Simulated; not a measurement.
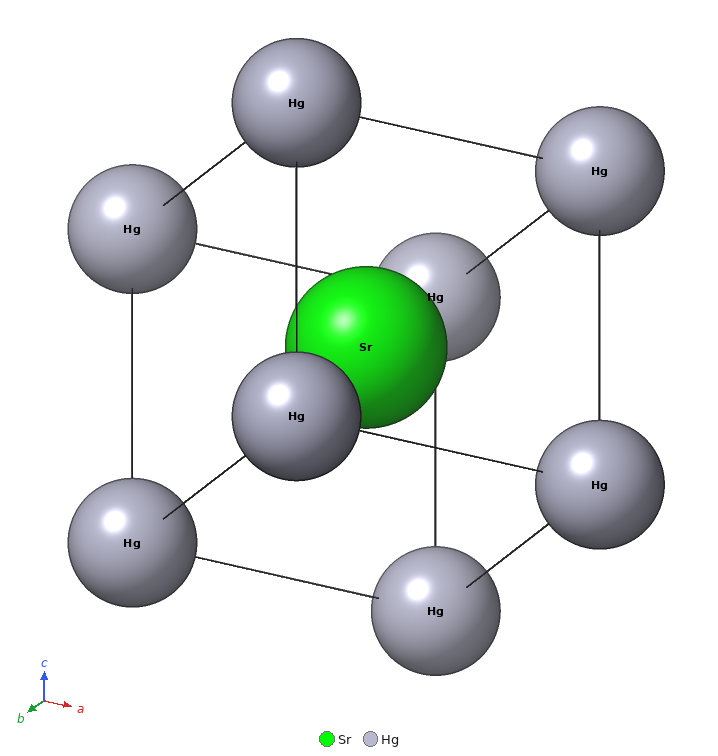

We look at a spheres-only model of the crystal from a general direction. Lines trace the edges of the conventional unit cell.

SrHg, space group P4mm (No. 99), a = 3.96 Å, b = 3.96 Å, c = 3.96 Å, α = 90.00°, β = 90.00°, γ = 90.00°.

Computational set-up: unnamed code, DFT r2SCAN, scalar-relativistic, plane waves, PAW, E_cut = 500 eV, k-grid 8×8×8, Gaussian smearing of 0.05 eV, no spin polarisation.

### Is it conducting or gapped at this level?

A metal: bands cross the Fermi level.

### What pressure does the calculation give for this cell?

The computed pressure is 0.1 GPa, close to zero.

Provenance: a structure type known for this compound. The cell was then strained or its atoms displaced on purpose. It went into a calculation with the program.

The r2SCAN single point behind this (2 atoms in its input) took 5.2 s of wall time on 2 threads (processor not recorded). The program was a development build.
